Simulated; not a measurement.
**Ti: single-point calculation**

System: Ti (slab, 6 atoms in the cell).
Method: DFT, LDA, all-electron LAPW, scalar-relativistic, no spin polarisation.

Figures and captions count atoms from 1; the log counts them from 0 in places.

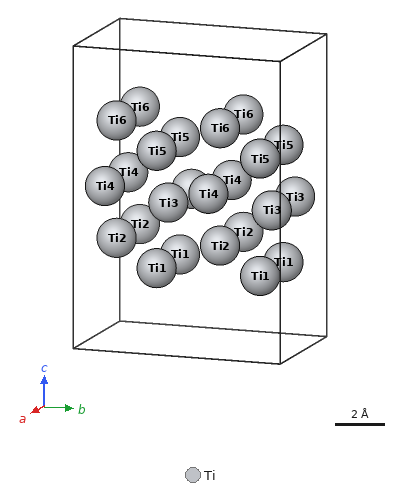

Fig. 1: The structure as given in the input (spheres-only view of the 2 × 2 repeat of the cell, with the vacuum cut short, seen slightly off an axis; atoms are numbered from 1 in the order of the input). An atom can appear more than once, as a periodic image.

**Input**
```yaml
crystal:
  lattice:
    - [2.8642820353, 0.0, 0.0]
    - [0.0, 4.537795965, 0.0]
    - [0.0, 0.0, 21.7879]
  atoms:
    - { symbol: Ti, position: [0.75, 0.75, 0.3671756108] }
    - { symbol: Ti, position: [0.25, 0.25, 0.4051254365] }
    - { symbol: Ti, position: [0.25, 0.75, 0.4810250871] }
    - { symbol: Ti, position: [0.75, 0.25, 0.5189749129] }
    - { symbol: Ti, position: [0.75, 0.75, 0.5948745635] }
    - { symbol: Ti, position: [0.25, 0.25, 0.6328243892] }
kpoints:
  mp_grid: { grid: [14, 9, 1] }
scf:
  occupations: { method: fermi_dirac, width: 0.1 }
hamiltonian:
  xc: lda
  pseudopotentials: { kind: all_electron, lapw: { basis_error: 0.001 } }
output:
  forces: true
  stress: true
  eigenvalues: true
  populations: true
  dos: { projected: true, de: 0.2, e_range: [-14, 8] }
efield:
  axis: 3
  amplitude: 0
  dipole_correction: true
```

Hardware: 2 threads of Arm Neoverse V1, 24 GiB of memory available, shared host.

Launched with:
```bash
dft run input.yaml --threads 2 --pin off --max-ram 4096MiB --backend cpu --events-out ev --progress --plain --runs-dir out
```

**What the program printed**
```
Ti: projections on atomic orbitals take those of the free atom 1s2 2s2 2p6 3s2 3p6 3d2 4s2, of charge +0.00 (hamiltonian.pseudopotentials.projection_atoms)
LAPW: plane waves up to 7.482 Å⁻¹, error target 1.0e-3 eV per atom; small_component_spin mean_spin; Ti in spheres of 1.404 Å, 12 of its electrons in bands, Dirac shells [] (how accurate: hamiltonian.pseudopotentials.lapw.basis_error, Limitations)
Engine: dft, aarch64-unknown-linux-gnu
Pseudopotentials: kind: all_electron
Pseudopotential: Ti, LAPW, valence charge 12, lapw/all_electron/scalar/gaussian/Ti, Koelling and Harmon's equation, gaussian nucleus
Functional definition: SPW92
  exchange = slater_x
  correlation = pw_c
Crystal: 6 atoms, lattice volume = 283.189 Å³
Basis set: ecut = 213.3070617739118 eV, 2051 PW (Γ), exchange–correlation at level 2
Bands: 44, of which v1, the nominal top of the filled ones, is band 36 counted from 1 (35 counted from 0)
Symmetry: 4 space group operations
k-points: 40 of 126
Non-local potential: Ti, projectors of the file, none
Initial density: superposition of atomic densities (neutral atoms: chi_scale 0, normalization atom)
Initial wavefunctions: plane waves of lowest kinetic energy (no species holds an atomic orbital)
Functional: x = slater, c = lda
iter 1 solved again at ethr=9.87e-2 eV; its pass at ethr=1.00e-1 eV (dr2=7.11e1 eV) is discarded
SCF iter   1: F=—  HF=-139106.529992 eV  |F-HF|=—  |Δ(HF+E_count)|=         —  Δρ=3.94e-2  dr2=7.06e1  ethr=9.87e-2  p=-0.000 e·Å  D=-3.80e-14 V/Å  ΔV_dip=0.00 eV  dr2_dipole=1.22e-2  V_vac-E_F(+/−)=8.50/8.50 eV  ⟨swp⟩=2.0  Hψ=12811  notcnv=0
efield: sawtooth ramp at fractional position 0.9500 (placed from the atoms, in the widest stretch of the axis that holds none; the zero of the levels goes with the place), width 0.1000; the density the first Hamiltonian is built on has a dipole p = 0.000 e·Å; the dipole correction subtracts the counter field D = 4.20e-14 V/Å, which shifts the + side's vacuum level by -0.00 eV against the − side's; the planar-averaged density in the ramp window peaks in size at 2.0e-6 e/Å³
preconditioner: auto → LDOS  [metal: Δε(μ)=0.002 eV  Ē_g=2.702 eV  σ=0.100 eV  W_gap=0.00  n_scr=36 (ndim 8)  ℏωp=10.8 eV  f_vac=0.547  D(μ)=9.32/eV (n_scr^D=56)  β→1.0]
SCF iter   2: F=—  HF=-139105.939051 eV  |F-HF|=—  |Δ(HF+E_count)|=   5.91e-1  Δρ=4.62e-2  dr2=8.99e1  ethr=9.81e-2  p=0.004 e·Å  D=2.65e-3 V/Å  ΔV_dip=-0.06 eV  dr2_dipole=3.26e-1  V_vac-E_F(+/−)=0.98/1.04 eV  ⟨swp⟩=3.5  Hψ=6782  notcnv=0
iter 3 solved again at ethr=2.09e-3 eV; its pass at ethr=9.81e-2 eV (dr2=1.51e0 eV) is discarded
SCF iter   3: F=—  HF=-139100.903584 eV  |F-HF|=—  |Δ(HF+E_count)|=    5.04e0  Δρ=9.75e-3  dr2=1.49e0  ethr=2.09e-3  p=-0.001 e·Å  D=-8.94e-4 V/Å  ΔV_dip=0.02 eV  dr2_dipole=3.02e-2  V_vac-E_F(+/−)=3.96/3.94 eV  ⟨swp⟩=2.2  Hψ=20556  notcnv=0
automatic band count: the SCF goes on with 52 bands, as 44 were too few: the levels above may hold too much charge
SCF iter   4: F=—  HF=-139100.786171 eV  |F-HF|=—  |Δ(HF+E_count)|=         —  Δρ=2.74e-3  dr2=6.28e-2  ethr=2.07e-3  p=-0.002 e·Å  D=-1.39e-3 V/Å  ΔV_dip=0.03 eV  dr2_dipole=7.04e-6  V_vac-E_F(+/−)=4.28/4.25 eV  ⟨swp⟩=2.0  Hψ=6762  notcnv=0
the basis was enlarged: its passes take 927.0 KiB over the memory plan, 2 of 2 planned eigensolver slots
SCF iter   5: F=—  HF=-139100.774988 eV  |F-HF|=—  |Δ(HF+E_count)|=   1.12e-2  Δρ=1.35e-3  dr2=1.13e-2  ethr=8.72e-5  p=-0.001 e·Å  D=-7.65e-4 V/Å  ΔV_dip=0.02 eV  dr2_dipole=1.03e-5  V_vac-E_F(+/−)=4.20/4.18 eV  ⟨swp⟩=2.0  Hψ=6379  notcnv=0
SCF iter   6: F=—  HF=-139100.774781 eV  |F-HF|=—  |Δ(HF+E_count)|=   2.07e-4  Δρ=2.84e-4  dr2=1.26e-3  ethr=1.57e-5  p=-0.000 e·Å  D=-2.45e-4 V/Å  ΔV_dip=0.01 eV  dr2_dipole=2.93e-5  V_vac-E_F(+/−)=4.13/4.12 eV  ⟨swp⟩=2.1  Hψ=6382  notcnv=0
SCF iter   7: F=—  HF=-139100.774773 eV  |F-HF|=—  |Δ(HF+E_count)|=   7.42e-6  Δρ=9.55e-5  dr2=1.18e-4  ethr=1.76e-6  p=-0.000 e·Å  D=-7.41e-5 V/Å  ΔV_dip=0.00 eV  dr2_dipole=1.81e-6  V_vac-E_F(+/−)=4.10/4.10 eV  ⟨swp⟩=2.3  Hψ=6404  notcnv=0
SCF iter   8: F=—  HF=-139100.774777 eV  |F-HF|=—  |Δ(HF+E_count)|=   3.81e-6  Δρ=3.67e-5  dr2=6.93e-6  ethr=1.64e-7  p=-0.000 e·Å  D=-2.04e-5 V/Å  ΔV_dip=0.00 eV  dr2_dipole=6.63e-7  V_vac-E_F(+/−)=4.08/4.08 eV  ⟨swp⟩=3.0  Hψ=6887  notcnv=0
SCF iter   9: F=—  HF=-139100.774778 eV  |F-HF|=—  |Δ(HF+E_count)|=   1.10e-6  Δρ=1.28e-5  dr2=1.85e-6  ethr=9.62e-9  p=-0.000 e·Å  D=-7.27e-6 V/Å  ΔV_dip=0.00 eV  dr2_dipole=1.61e-9  V_vac-E_F(+/−)=4.08/4.08 eV  ⟨swp⟩=2.9  Hψ=6556  notcnv=0
SCF iter  10: F=-139100.774778 eV  HF=-139100.774778 eV  |F-HF|=6.43e-9  |Δ(HF+E_count)|=   2.24e-7  Δρ=3.86e-6  dr2=9.40e-8  ethr=2.57e-9  p=-0.000 e·Å  D=-7.76e-7 V/Å  ΔV_dip=0.00 eV  dr2_dipole=7.94e-10  V_vac-E_F(+/−)=4.08/4.08 eV  ⟨swp⟩=3.0  Hψ=7082  notcnv=0
SCF 1 converged in 10 iterations: F = -139100.774778 eV  dr2 = 9.40e-8
```

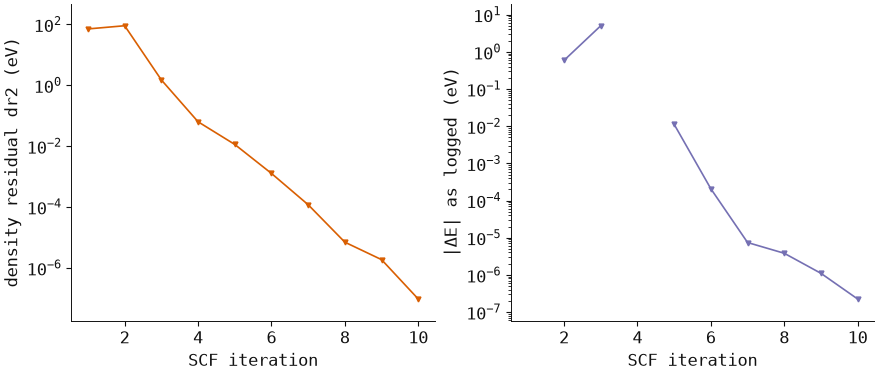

Fig. 2: Convergence of the self-consistent field: density residual dr2 and size of the energy change against the SCF iteration. The residual falls almost steadily, with no more than small rises.

```
SCF converged after 10 iterations
Free energy (F): -139100.774778 eV
Harris-Foulkes:  -139100.774778 eV  (|F-HF|=6.43e-9)
Internal energy: -139100.444522 eV  (E = F + TS)
E sigma→0 (E₀):  -139100.609650 eV
Entropy (-TS):   -0.330256 eV (-55.043 meV/atom)
Fermi energy:    2.479855 eV
Dipole field:    D = -0.000001 V/Å  (p = -0.000001 e·Å, saw-weighted, corrected)
Work function:   Φ+ = 4.0792 eV   Φ− = 4.0792 eV
Levels:          The Fermi level and band energies are counted from a zero that moves with the ramp; work functions are not
--- Per-component energies (eV) ---
  E_band       = -1707.553032
  E_kinetic    = 140355.990328
  E_xc         = -6584.176146
  E_efield     = 0.000000  (sawtooth field / dipole correction)
  E_electrostatic = -272872.258704  (all electrons and nuclei)
  E_smearing   = -0.330256  (= −TS)
  E_closure    = 0.000000  (closes the sum)
  E_atoms      = -139059.342596  (free atoms, spherical and without spin; not in F)
  Σ components = -139100.774778   (vs F -139100.774778, Δ=0.00e0)
  Basis errors (estimates in eV, not in F): energy 3.5e-4 per atom: plane waves 2.8e-4 (1.6e-4 summed), levels above the bands 3.0e-13, relativity 3.1e-9, radial functions 6.7e-5, core shells 6.1e-8; eigenvalues (radial functions only) 7.2e-7; not estimated: angular momenta, meshes, grids; target (lapw.basis_error) 1.0e-3; muffin-tin radii Ti 1.404 Å
--- Forces (eV/Å), atoms counted from 1 ---
  atom   1  Ti    -0.00000000    -0.00000000     0.39643743
  atom   2  Ti    -0.00000000     0.00000000     0.19687672
  atom   3  Ti     0.00000000    -0.00000000    -0.23623442
  atom   4  Ti    -0.00000000     0.00000000     0.23587110
  atom   5  Ti     0.00000000    -0.00000000    -0.19674800
  atom   6  Ti     0.00000000     0.00000000    -0.39611923
  max |Σ_I F_I| component: 8.36e-5 eV/Å
--- Stress (GPa, compression-positive) ---
       -2.489791       0.000000       0.000000
        0.000000      -2.144709       0.000000
        0.000000       0.000000      -1.646274
  P = ⅓ Tr σ = -2.0936 GPa (-20.936 kbar)
--- Band table (eV; the first three rows and the last of 40) ---
  k-point 0: bands = ["-53.8030", "-53.7982", "-53.6080", "-53.4959", "-53.4728", "-53.4606", "-30.6474", "-30.5803", "-30.5607", "-30.5605", "-30.4072", "-30.2613", "-30.1399", "-30.1070", "-30.0883", "-29.9768", "-29.9767", "-29.9429", "-29.8741", "-29.8721", "-29.8526", "-29.8516", "-29.7771", "-29.7624", "-3.2204", "-1.8911", "-0.5233", "0.0697", "0.3157", "0.7071", "0.8200", "1.9018", "1.9185", "1.9982", "2.4347", "2.6534", "2.8907", "3.0708", "3.2706", "3.4655", "3.5229", "3.5905", "3.5991", "3.6024", "3.6468", "3.9091", "3.9414", "3.9430", "4.0340", "4.2940", "4.5986", "4.7782"]
  k-point 1: bands = ["-53.8010", "-53.7966", "-53.6044", "-53.4975", "-53.4746", "-53.4646", "-30.6325", "-30.5897", "-30.5811", "-30.5204", "-30.4149", "-30.2317", "-30.1702", "-30.1021", "-30.0842", "-29.9721", "-29.9597", "-29.9399", "-29.9119", "-29.8788", "-29.8545", "-29.8308", "-29.7996", "-29.7673", "-3.1127", "-1.8020", "-0.5110", "0.0469", "0.3427", "0.6334", "0.9575", "1.7671", "1.8702", "1.9369", "2.5255", "2.6672", "2.9094", "3.1358", "3.2779", "3.3446", "3.4816", "3.4943", "3.5149", "3.5925", "3.6320", "3.9123", "4.0175", "4.0201", "4.1041", "4.4176", "4.5982", "4.7315"]
  k-point 2: bands = ["-53.7959", "-53.7925", "-53.5938", "-53.5027", "-53.4795", "-53.4751", "-30.6242", "-30.6085", "-30.5431", "-30.4723", "-30.4235", "-30.2302", "-30.1697", "-30.0883", "-30.0731", "-29.9687", "-29.9543", "-29.9467", "-29.9327", "-29.8919", "-29.8606", "-29.8571", "-29.8218", "-29.7812", "-2.7981", "-1.5435", "-0.4614", "-0.0796", "0.3839", "0.5182", "1.2044", "1.5290", "1.6967", "1.9885", "2.6429", "2.6837", "2.8926", "2.9548", "3.1932", "3.3142", "3.3259", "3.3754", "3.5210", "3.6183", "3.6869", "3.8471", "3.9356", "3.9575", "4.3312", "4.6299", "4.6824", "4.7200"]
  k-point 39: bands = ["-53.7311", "-53.7311", "-53.4777", "-53.4777", "-53.4569", "-53.4569", "-30.6108", "-30.6108", "-30.5599", "-30.5599", "-30.5361", "-30.5361", "-30.4083", "-30.4083", "-30.1326", "-30.1326", "-30.0320", "-30.0320", "-29.9977", "-29.9977", "-29.9230", "-29.9230", "-29.8964", "-29.8964", "0.0038", "0.0038", "0.2132", "0.2132", "0.7883", "0.7883", "1.5944", "1.5944", "1.7578", "1.7578", "2.1242", "2.1242", "2.8541", "2.8541", "3.1892", "3.1892", "3.5995", "3.5995", "3.9290", "3.9290", "4.4632", "4.4632", "4.6646", "4.6646", "5.0230", "5.0230", "5.4993", "5.4993"]
--- Löwdin populations: 6 sites ---
  site symbol       q [e]
     0     Ti     21.8972
     1     Ti     21.9009
     2     Ti     21.8836
     3     Ti     21.8836
     4     Ti     21.9009
     5     Ti     21.8972
  spilling = 0.004823 (of n_electrons = 132.000000)
```

**File dos.tsv**
```
# E-E_F[eV]	g_bin_mean(E)[states/eV]	N(E)
# format = dft-dos/2
# fermi_ev = 2.479855
# fermi_mp_grid = 14 9 1
# fermi_mp_shift = 0 0 0
# tetrahedron_fermi_ev = 2.520029
# g_bin_mean(E): the states in a bin one row spacing wide, centred on E, divided by that spacing. States that the method places at a single energy (under output.dos.method: tetrahedron, those of a tetrahedron whose four corners have one energy) are counted whole in the row whose bin holds that energy (on the edge of two bins, in the lower row). The sum of g_bin_mean over a run of rows, times the row spacing, is the number of states from half a spacing under the first of them to half a spacing over the last (a plain sum, not the trapezoid rule).
-14.000000	0.000000e0	4.800000e1
-13.800000	0.000000e0	4.800000e1
-13.600000	0.000000e0	4.800000e1
-13.400000	0.000000e0	4.800000e1
-13.200000	0.000000e0	4.800000e1
-13.000000	0.000000e0	4.800000e1
-12.800000	0.000000e0	4.800000e1
-12.600000	0.000000e0	4.800000e1
-12.400000	0.000000e0	4.800000e1
-12.200000	0.000000e0	4.800000e1
-12.000000	0.000000e0	4.800000e1
-11.800000	0.000000e0	4.800000e1
-11.600000	0.000000e0	4.800000e1
-11.400000	0.000000e0	4.800000e1
-11.200000	0.000000e0	4.800000e1
-11.000000	0.000000e0	4.800000e1
-10.800000	0.000000e0	4.800000e1
-10.600000	0.000000e0	4.800000e1
-10.400000	0.000000e0	4.800000e1
-10.200000	0.000000e0	4.800000e1
-10.000000	0.000000e0	4.800000e1
-9.800000	0.000000e0	4.800000e1
-9.600000	0.000000e0	4.800000e1
-9.400000	0.000000e0	4.800000e1
-9.200000	0.000000e0	4.800000e1
-9.000000	0.000000e0	4.800000e1
-8.800000	0.000000e0	4.800000e1
-8.600000	0.000000e0	4.800000e1
-8.400000	0.000000e0	4.800000e1
-8.200000	0.000000e0	4.800000e1
-8.000000	0.000000e0	4.800000e1
-7.800000	0.000000e0	4.800000e1
-7.600000	0.000000e0	4.800000e1
-7.400000	0.000000e0	4.800000e1
-7.200000	0.000000e0	4.800000e1
-7.000000	0.000000e0	4.800000e1
-6.800000	0.000000e0	4.800000e1
-6.600000	0.000000e0	4.800000e1
-6.400000	0.000000e0	4.800000e1
-6.200000	0.000000e0	4.800000e1
-6.000000	0.000000e0	4.800000e1
-5.800000	6.849715e-7	4.800000e1
-5.600000	3.870714e-1	4.802637e1
-5.400000	4.527147e-1	4.811965e1
-5.200000	4.915613e-1	4.821936e1
-5.000000	4.915377e-1	4.831453e1
-4.800000	5.304229e-1	4.841669e1
-4.600000	5.326995e-1	4.852357e1
-4.400000	6.387384e-1	4.863174e1
-4.200000	1.215889e0	4.882062e1
-4.000000	1.220260e0	4.907435e1
-3.800000	1.137984e0	4.930685e1
-3.600000	1.302288e0	4.953596e1
-3.400000	1.566740e0	4.985535e1
-3.200000	1.439283e0	5.013050e1
-3.000000	2.453107e0	5.046468e1
-2.800000	3.535686e0	5.109206e1
-2.600000	4.565302e0	5.186502e1
-2.400000	5.180326e0	5.303389e1
-2.200000	6.117241e0	5.398137e1
-2.000000	7.676793e0	5.547644e1
-1.800000	7.019587e0	5.685691e1
-1.600000	7.711472e0	5.852187e1
-1.400000	5.112612e0	5.971022e1
-1.200000	7.738209e0	6.072812e1
-1.000000	9.716774e0	6.258075e1
-0.800000	1.467049e1	6.493580e1
-0.600000	9.059686e0	6.752724e1
-0.400000	6.772629e0	6.916982e1
-0.200000	4.708596e0	7.022762e1
0.000000	1.051238e1	7.153018e1
0.200000	1.375335e1	7.421785e1
0.400000	1.595313e1	7.697316e1
0.600000	1.426647e1	8.028303e1
0.800000	1.161073e1	8.274379e1
1.000000	1.453829e1	8.534171e1
1.200000	1.002130e1	8.797840e1
1.400000	1.113548e1	8.991225e1
1.600000	8.451609e0	9.208815e1
1.800000	7.136194e0	9.327074e1
2.000000	8.505662e0	9.499605e1
2.200000	1.097381e1	9.703315e1
2.400000	8.718044e0	9.885380e1
2.600000	9.642555e0	1.007562e2
2.800000	6.379601e0	1.026370e2
3.000000	2.524122e0	1.032394e2
3.200000	1.205436e0	1.036571e2
3.400000	1.086495e0	1.038415e2
3.600000	1.396367e-1	1.040000e2
3.800000	0.000000e0	1.040000e2
4.000000	0.000000e0	1.040000e2
4.200000	0.000000e0	1.040000e2
4.400000	0.000000e0	1.040000e2
4.600000	0.000000e0	1.040000e2
4.800000	0.000000e0	1.040000e2
5.000000	0.000000e0	1.040000e2
5.200000	0.000000e0	1.040000e2
5.400000	0.000000e0	1.040000e2
5.600000	0.000000e0	1.040000e2
5.800000	0.000000e0	1.040000e2
6.000000	0.000000e0	1.040000e2
6.200000	0.000000e0	1.040000e2
6.400000	0.000000e0	1.040000e2
6.600000	0.000000e0	1.040000e2
6.800000	0.000000e0	1.040000e2
7.000000	0.000000e0	1.040000e2
7.200000	0.000000e0	1.040000e2
7.400000	0.000000e0	1.040000e2
7.600000	0.000000e0	1.040000e2
7.800000	0.000000e0	1.040000e2
8.000000	0.000000e0	1.040000e2
```

**File populations.tsv**
```
# site	symbol	l	j	q
# orbitals = lowdin
# n_electrons = 132.000000
# spilling = 0.004823
# projection_atom_Ti: 1s2 2s2 2p6 3s2 3p6 3d2 4s2
0	Ti	0_1S	-	1.999979
0	Ti	0_2S	-	1.998916
0	Ti	0_3S	-	1.974247
0	Ti	0_4S	-	0.940800
0	Ti	1_2P	-	5.999960
0	Ti	1_3P	-	5.985700
0	Ti	2_3D	-	2.997620
1	Ti	0_1S	-	1.999973
1	Ti	0_2S	-	1.998584
1	Ti	0_3S	-	1.966360
1	Ti	0_4S	-	0.893621
1	Ti	1_2P	-	5.999961
1	Ti	1_3P	-	5.987610
1	Ti	2_3D	-	3.054795
2	Ti	0_1S	-	1.999970
2	Ti	0_2S	-	1.998396
2	Ti	0_3S	-	1.961682
2	Ti	0_4S	-	0.887342
2	Ti	1_2P	-	5.999960
2	Ti	1_3P	-	5.987535
2	Ti	2_3D	-	3.048676
3	Ti	0_1S	-	1.999970
3	Ti	0_2S	-	1.998396
3	Ti	0_3S	-	1.961682
3	Ti	0_4S	-	0.887341
3	Ti	1_2P	-	5.999960
3	Ti	1_3P	-	5.987535
3	Ti	2_3D	-	3.048683
4	Ti	0_1S	-	1.999973
4	Ti	0_2S	-	1.998584
4	Ti	0_3S	-	1.966360
4	Ti	0_4S	-	0.893619
4	Ti	1_2P	-	5.999961
4	Ti	1_3P	-	5.987610
4	Ti	2_3D	-	3.054782
5	Ti	0_1S	-	1.999979
5	Ti	0_2S	-	1.998916
5	Ti	0_3S	-	1.974247
5	Ti	0_4S	-	0.940801
5	Ti	1_2P	-	5.999960
5	Ti	1_3P	-	5.985699
5	Ti	2_3D	-	2.997617
```

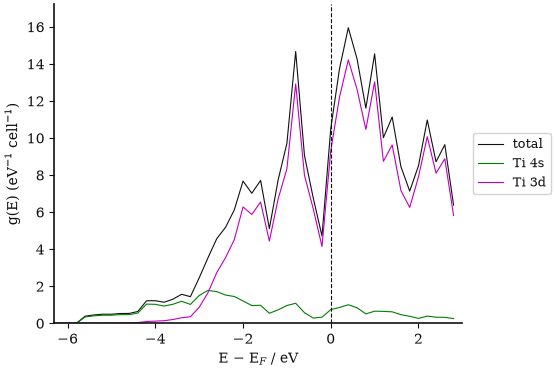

Fig. 3: Density of states (projected on atomic shells), with energies from the Fermi level. There are states at the Fermi level: a metal at this level of theory.

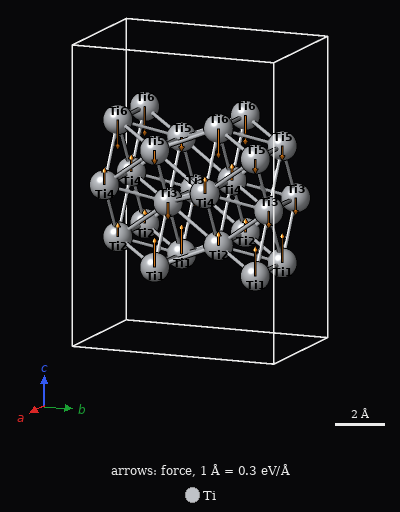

Fig. 4: Forces on the atoms as orange arrows (ball-and-stick view of the 2 × 2 repeat of the cell, with the vacuum cut short, seen slightly off an axis; atoms are numbered from 1 in the order of the input). The largest act on Ti1, Ti6 (0.40 eV/Å); Ti3, Ti4 (0.24 eV/Å); Ti2, Ti5 (0.20 eV/Å). The geometry is not a stationary point of this energy.

**Results in brief**

```tsv
quantity	value
outcome	converged
electrons in bands	72
free energy	−139100.7748 eV
Fermi energy	2.480 eV
electronic character	metal
largest force (length of the vector)	0.396 eV/Å
wall time	3 min (CPU time 5.9 min)
peak memory	0.88 GiB
```
